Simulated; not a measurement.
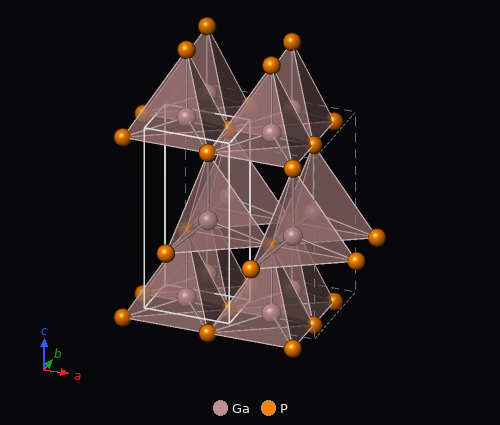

Polyhedra are drawn about Ga (bonds: Ga–P below 2.7 Å); other atoms are plain spheres.

GaP (space group P6_3mc, No. 186): coordinates from a relaxation with DFT, PBE, plane waves, PAW; the starting structure was generated, so it need not be a known form of this composition.

What figure surrounds each Ga atom, and what does it share with the other drawn polyhedra?

Answer. Ga: GaP4 tetrahedron, sharing corners with twelve neighbours.

How do these polyhedra hang together as a whole?

Answer. They form a three-dimensional framework of corner-sharing tetrahedra.

How far apart are the centres of linked polyhedra?

Answer. Centre to centre across a shared corner: 3.88 to 3.90 Å.

The PBE relaxation behind this (4 atoms in its input) took 33 s of wall time on 2 threads (processor not recorded). The program was a development build.
